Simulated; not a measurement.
**Run report: SrWO4, band-structure calculation (part 1 of 2)**

System: SrWO4 (P2/m, 6 atoms in the cell).
Method: DFT, r2SCAN+rVV10, plane waves, PAW, no spin polarisation.

The structure was built on a prototype by a generator; it need not be a known phase. The geometry comes from this level: r2scan-rvv10. Figures and captions count atoms from 1; the log counts them from 0 in places.

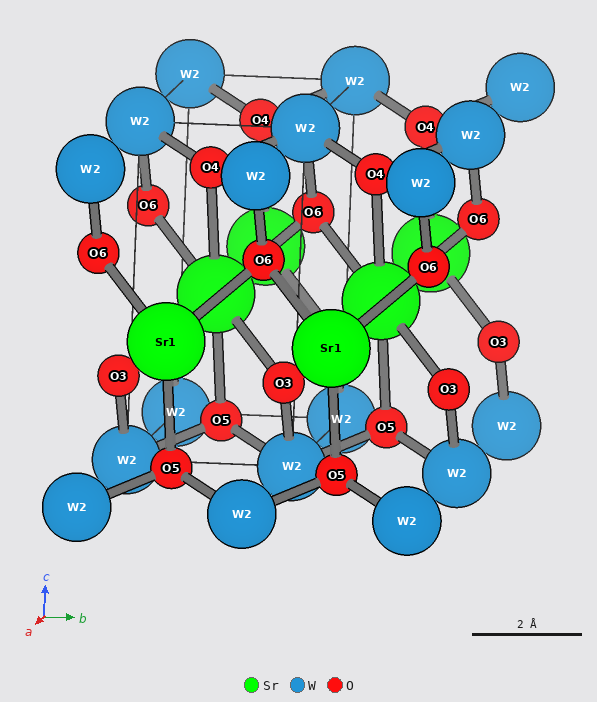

Figure 1. The structure as given in the input (ball-and-stick view of the cell of the calculation, repeated 2 × 2 × 1, seen slightly off an axis; atoms are numbered from 1 in the order of the input). An atom can appear more than once, as a periodic image.

**Key numbers**

- outcome: converged
- space group (tolerance 0.01 Å): P2/m (10)
- electrons treated: 48
- free energy: −16225.2199 eV
- Fermi energy: 8.412 eV
- gap on the k-point mesh: 2.16 eV
- pressure: 0.03 GPa
- largest force (length of the vector): 0.002 eV/Å
- hardware: 2 threads of Arm Neoverse V1, 24 GiB of memory available, shared host
- wall time: 37 s (CPU time 73 s)
- peak memory: 0.82 GiB

Spin–orbit coupling is left out, which matters for W.

**The input**
```yaml
crystal:
  lattice:
    - [4.448087747, 0.0, -0.5323389205]
    - [0.0, 3.1007313071, 0.0]
    - [-0.5053450947, 0.0, 6.2032514382]
  atoms:
    - { symbol: Sr, position: [0.0, 0.5, 0.5] }
    - { symbol: W, position: [0.0, 0.0, 0.0] }
    - { symbol: O, position: [0.2379812679, 0.0, 0.2815721784] }
    - { symbol: O, position: [0.2176725901, 0.5, 0.9044059769] }
    - { symbol: O, position: [0.7823274099, 0.5, 0.0955940231] }
    - { symbol: O, position: [0.7620187321, 0.0, 0.7184278216] }
kpoints:
  mp_grid: { grid: [6, 10, 6] }
  band_path:
    path:
      - [0.0, 0.0, 0.0]
      - [0.0, 0.5, 0.0]
      - [0.0, 0.5, 0.5]
      - [0.0, 0.0, 0.5]
      - [-0.5, 0.0, 0.5]
      - [-0.5, 0.5, 0.5]
      - [-0.5, 0.5, 0.0]
      - [-0.5, 0.0, 0.0]
    npoints: 1
hamiltonian:
  xc: r2scan
  dispersion: rvv10
scf:
  occupations: { method: fermi_dirac, width: 0.03 }
  n_extra_bands: 5
output:
  forces: true
  stress: true
  eigenvalues: true
  write_density: true
  write_potential: true
  elf: true
  volumetric_format: npy
```

Launched with:
```bash
dft run input.yaml --threads 2 --pin off --max-ram 2211MiB --backend cpu --events-out ev --progress --plain --runs-dir out
```

**The program's output**
```
scf.n_extra_bands = 5 over 24 filled bands (N_el = 48.0): the run solves 29 bands
Engine: dft, aarch64-unknown-linux-gnu
Pseudopotentials: kind: paw
Pseudopotential: Sr, paw, valence charge 10, recommended cutoff 500 eV (meta_gga), Sr.paw
Pseudopotential: W, paw, valence charge 14, recommended cutoff 500 eV (meta_gga), W.paw
Pseudopotential: O, paw, valence charge 6, recommended cutoff 500 eV (meta_gga), O.paw
Functional definition: r2SCAN+rVV10
  parameter k0 = 0.174
  parameter k1 = 0.065
  parameter a1 = 4.9479
  exchange = r2scan_x(k0 = k0, k1 = k1, a1 = a1)
  correlation = r2scan_c + rvv10(11.95, 0.0093)
Crystal: 6 atoms, lattice volume = 84.723 Å³
Basis set: ecut = 500 eV, 2147 PW (Γ), exchange–correlation on 160×108×216 points (64 copies of the dense FFT grid, shifted against one another)
Bands: 29, of which v1, the nominal top of the filled ones, is band 24 counted from 1 (23 counted from 0)
Symmetry: 4 space group operations
Space group: P2/m (ITA 10), of the structure as read, at distance tolerance 4.4e-5 Å
k-points: 120 of 360
Non-local potential: Sr, projectors of the file, l = 0: 3, l = 1: 2, l = 2: 2
Non-local potential: W, projectors of the file, l = 0: 3, l = 1: 2, l = 2: 2, l = 3: 1
Non-local potential: O, projectors of the file, l = 0: 2, l = 1: 2, l = 2: 1
PAW form: soft (Blöchl's): semilocal exchange-correlation on the pseudo side does not see the compensation charge
rVV10 density: all electrons in the spheres
PAW frozen core: Sr, regenerated for the run's functional (the file was generated under x = pbe(κ = 0.804, μ = 0.2195149727645171), c = pbe(β = 0.06672455060314922))
PAW frozen core: W, regenerated for the run's functional (the file was generated under x = pbe(κ = 0.804, μ = 0.2195149727645171), c = pbe(β = 0.06672455060314922))
PAW frozen core: O, regenerated for the run's functional (the file was generated under x = pbe(κ = 0.804, μ = 0.2195149727645171), c = pbe(β = 0.06672455060314922))
PAW one-centre angular grid: Sr, 302 points (default); XC on 160 Gauss nodes
PAW one-centre angular grid: W, 590 points (default); XC on 160 Gauss nodes
PAW one-centre angular grid: O, 302 points (default); XC on 160 Gauss nodes
Initial density: superposition of atomic densities (neutral atoms: chi_scale 0, normalization atom), corrected by the library's trained network
Initial wavefunctions: pseudopotential atomic-orbital guess
Functional: x = r2scan, c = r2scan + rvv10(b = 11.95, C = 0.0093); τ floored in thin density (d = 2e-4 eV/Å³)
SCF iter   1: F=—  HF=-16225.116415 eV  |F-HF|=—  |Δ(HF+E_count)|=         —  Δρ=1.26e-2  dr2=2.50e-1  dr2_τ=3.62e-1  ethr=1.77e-3  ⟨swp⟩=8.9  Hψ=19898  notcnv=0
preconditioner: auto → Resta (q_TF=auto, 2.482 Å⁻¹)  ε∞=4.8  [insulator: Δε(μ)=2.470 eV  Ē_g=12.767 eV  σ=0.030 eV  W_gap=1.00  n_scr=22 (ndim 8)  ℏωp=24.9 eV  f_vac=0.108  D(μ)=0.00/eV (n_scr^D=0)  ε∞_Penn≈4.8]
SCF iter   2: F=—  HF=-16225.221714 eV  |F-HF|=—  |Δ(HF+E_count)|=   1.05e-1  Δρ=7.40e-3  dr2=2.19e-2  dr2_τ=1.44e-2  ethr=5.20e-4  ⟨swp⟩=2.5  Hψ=6735  notcnv=0  defer=120
SCF iter   3: F=—  HF=-16225.220614 eV  |F-HF|=—  |Δ(HF+E_count)|=   1.10e-3  Δρ=3.02e-3  dr2=8.37e-3  dr2_τ=5.47e-4  ethr=4.56e-5  ⟨swp⟩=2.1  Hψ=5952  notcnv=0  defer=120
SCF iter   4: F=—  HF=-16225.219920 eV  |F-HF|=—  |Δ(HF+E_count)|=   6.94e-4  Δρ=7.72e-4  dr2=5.85e-4  dr2_τ=4.10e-5  ethr=1.74e-5  ⟨swp⟩=2.0  Hψ=5121  notcnv=0  defer=120
SCF iter   5: F=—  HF=-16225.219943 eV  |F-HF|=—  |Δ(HF+E_count)|=   2.39e-5  Δρ=2.60e-4  dr2=1.06e-4  dr2_τ=6.83e-6  ethr=1.22e-6  ⟨swp⟩=2.1  Hψ=5865  notcnv=0  defer=120
SCF iter   6: F=—  HF=-16225.219939 eV  |F-HF|=—  |Δ(HF+E_count)|=   4.87e-6  Δρ=1.51e-4  dr2=1.75e-5  dr2_τ=2.21e-6  ethr=2.20e-7  ⟨swp⟩=2.0  Hψ=4561  notcnv=0  defer=120
SCF iter   7: F=—  HF=-16225.219938 eV  |F-HF|=—  |Δ(HF+E_count)|=   5.55e-7  Δρ=7.83e-5  dr2=6.32e-6  dr2_τ=7.70e-7  ethr=3.65e-8  ⟨swp⟩=2.0  Hψ=5686  notcnv=0  defer=120
SCF iter   8: F=—  HF=-16225.219937 eV  |F-HF|=—  |Δ(HF+E_count)|=   8.85e-7  Δρ=1.49e-5  dr2=2.14e-7  dr2_τ=9.28e-9  ethr=1.32e-8  ⟨swp⟩=2.2  Hψ=4509  notcnv=0  defer=120
SCF iter   9: F=-16225.219937 eV  HF=-16225.219937 eV  |F-HF|=1.99e-9  |Δ(HF+E_count)|=   5.02e-8  Δρ=2.15e-6  dr2=4.29e-9  dr2_τ=6.59e-10  ethr=2.08e-10  ⟨swp⟩=15.8  Hψ=27734  notcnv=0
SCF 1 converged in 9 iterations: F = -16225.219937 eV  dr2 = 4.29e-9
  greatest PAW one-centre occupation: 0.999 electrons in one spin orbital (limit 2), on the W atom at site 1 (counted from 0), in its partial waves of l = 0
```

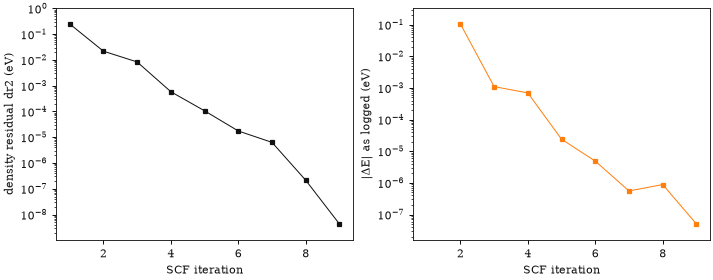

Figure 2. Convergence of the self-consistent field: density residual dr2 and size of the energy change against the SCF iteration. The residual falls at every step.

```
NSCF: frozen V_eff on 8 k-points
SCF converged after 9 iterations
Free energy (F): -16225.219937 eV
Harris-Foulkes:  -16225.219937 eV  (|F-HF|=1.99e-9)
Internal energy: -16225.219937 eV  (E = F + TS)
E sigma→0 (E₀):  -16225.219937 eV
Fermi energy:    8.412280 eV
--- Per-component energies (eV) ---
  E_band       = -408.534391
  E_kinetic    = 1399.954330
  E_local      = -3742.070003  (includes V_loc(G=0)·N_el)
  E_nonlocal   = 388.329485
  E_hartree    = 1337.119798
  E_xc         = -701.070033
  E_vxc        = -859.962563  (∫ρ·V_xc dr)
  E_paw        = -11946.378750  (= ΣΔE_a)
  E_vpaw       = -319.361248  (= ΣTr[D̂ρ^β])
  E_aug_tail   = 0.002994  (compensation charges beyond the density's cutoff)
  E_vtau       = 50.332994  (kinetic-family band-sum trace: ∫τ·v_τ [+ j·A + Jᵃ·Aᵃ] dr)
  E_ewald      = -2960.246008
  E_core_change = -0.861749  (= ΣΔE_core)
  E_smearing   = -0.000000  (= −TS)
  E_closure    = -0.000000  (closes the sum)
  Σ components = -16225.219937   (vs F -16225.219937, Δ=0.00e0)
--- Forces (eV/Å), atoms counted from 1 ---
  atom   1  Sr    -0.00000000     0.00000000    -0.00000000
  atom   2  W      0.00000000     0.00000000     0.00000000
  atom   3  O      0.00144027    -0.00000000     0.00144287
  atom   4  O      0.00180616    -0.00000000    -0.00131747
  atom   5  O     -0.00180616     0.00000000     0.00131747
  atom   6  O     -0.00144027     0.00000000    -0.00144287
  max |Σ_I F_I| component: 2.17e-19 eV/Å
--- Stress (GPa, compression-positive) ---
        0.028451       0.000000       0.001772
        0.000000       0.037354       0.000000
        0.001776       0.000000       0.037492
  P = ⅓ Tr σ = 0.0344 GPa (0.344 kbar)
--- Band table (eV; the first three rows and the last of 120) ---
  k-point 0: bands = ["-69.3188", "-32.9616", "-32.7632", "-32.7043", "-26.4912", "-12.1116", "-10.7024", "-10.5803", "-9.9601", "-7.7307", "-7.3101", "-6.6563", "1.4431", "1.5292", "2.5182", "2.8199", "5.0668", "5.1237", "5.1333", "5.8871", "6.2389", "6.5590", "6.9793", "7.1971", "9.4934", "11.1829", "11.4116", "12.3527", "13.5978"]
  k-point 1: bands = ["-69.3188", "-32.9617", "-32.7633", "-32.7043", "-26.4903", "-12.1750", "-10.8202", "-10.4146", "-9.8569", "-7.7620", "-7.3107", "-6.7462", "1.4610", "1.5355", "2.6243", "2.9761", "4.9412", "5.0780", "5.2106", "5.7089", "6.3500", "6.4181", "6.9105", "7.1025", "9.5001", "11.2220", "11.4986", "12.4227", "13.6614"]
  k-point 2: bands = ["-69.3188", "-32.9618", "-32.7634", "-32.7043", "-26.4887", "-12.2869", "-10.9223", "-10.2300", "-9.6342", "-7.8269", "-7.3120", "-6.9404", "1.4966", "1.5481", "2.8808", "3.3527", "4.6702", "5.0508", "5.3097", "5.4038", "5.9311", "6.6107", "6.7661", "6.9706", "9.5104", "11.2986", "11.6757", "12.4829", "13.8526"]
  k-point 119: bands = ["-69.3046", "-33.1039", "-32.8840", "-32.7359", "-26.2514", "-11.4046", "-10.5667", "-10.5527", "-10.3768", "-7.7703", "-7.7020", "-7.4153", "1.6838", "1.6949", "2.9663", "3.9233", "4.2536", "4.3160", "4.4483", "6.0101", "6.3422", "6.5435", "6.7133", "6.7770", "9.7963", "10.6477", "11.5402", "13.2069", "14.4409"]
```

**File bands.tsv**
```
# k_distance	band_0	band_1	band_2	band_3	band_4	band_5	band_6	band_7	band_8	band_9	band_10	band_11	band_12	band_13	band_14	band_15	band_16	band_17	band_18	band_19	band_20	band_21	band_22	band_23	band_24	band_25	band_26	band_27	band_28
# fermi_ev = 8.412280
# lock_threshold_ev = 1e-6
# [0, 0, 0] at k_distance = 0.000000
# [0, 0.5, 0] at k_distance = 1.013178
# [0, 0.5, 0.5] at k_distance = 1.528257
# [0, 0, 0.5] at k_distance = 2.541435
# [-0.5, 0, 0.5] at k_distance = 3.257030
# [-0.5, 0.5, 0.5] at k_distance = 4.270208
# [-0.5, 0.5, 0] at k_distance = 4.785287
# [-0.5, 0, 0] at k_distance = 5.798465
# levels_relative_to = fermi_ev
# free_energy_ev = -16225.219937
# largest_residual_norms_ev = 1.184e-3 6.222e-4 7.234e-4 6.533e-4 4.650e-4 9.280e-4 1.421e-3 9.684e-4 1.385e-3 1.682e-3 1.317e-3 1.711e-3 1.614e-3 1.205e-3 2.098e-3 2.612e-3 1.360e-3 1.527e-3 1.720e-3 2.375e-3 1.302e-3 2.064e-3 1.785e-3 2.375e-3 1.517e-3 1.592e-3 1.044e-3 2.043e-3 2.227e-3
0.000000	-77.731098	-41.373893	-41.175456	-41.116621	-34.903433	-20.523924	-19.114692	-18.992587	-18.372342	-16.142948	-15.722372	-15.068576	-6.969222	-6.883058	-5.894033	-5.592351	-3.345505	-3.288543	-3.278983	-2.525155	-2.173361	-1.853291	-1.432962	-1.215151	1.081078	2.770653	2.999304	3.940389	5.185477
1.013178	-77.716856	-41.516898	-41.295111	-41.147588	-34.665134	-19.731974	-19.572764	-19.014726	-17.789028	-16.638763	-16.057989	-15.927851	-6.866634	-5.950257	-5.105468	-4.268791	-4.075901	-3.806911	-3.529227	-3.436914	-3.083160	-2.873037	-1.755163	-1.196993	1.276417	2.375659	3.655526	4.368819	5.946926
1.528257	-77.716860	-41.516815	-41.295161	-41.147658	-34.665836	-19.576501	-19.204764	-18.938592	-18.873981	-16.144595	-16.056742	-15.864218	-6.939045	-6.521754	-5.091110	-4.248071	-4.095501	-3.852677	-3.689007	-2.826255	-2.429971	-2.321341	-1.939098	-1.701508	1.249564	1.940282	3.148675	4.765183	6.030093
2.541435	-77.731097	-41.374130	-41.175782	-41.116618	-34.900155	-20.749453	-19.370571	-18.569463	-17.924798	-16.272969	-15.724906	-15.459423	-6.898068	-6.857863	-5.365390	-4.807165	-3.923788	-3.370487	-3.151912	-3.051887	-2.757166	-1.723386	-1.699643	-1.498808	1.102042	2.923807	3.359408	4.060739	5.568015
```
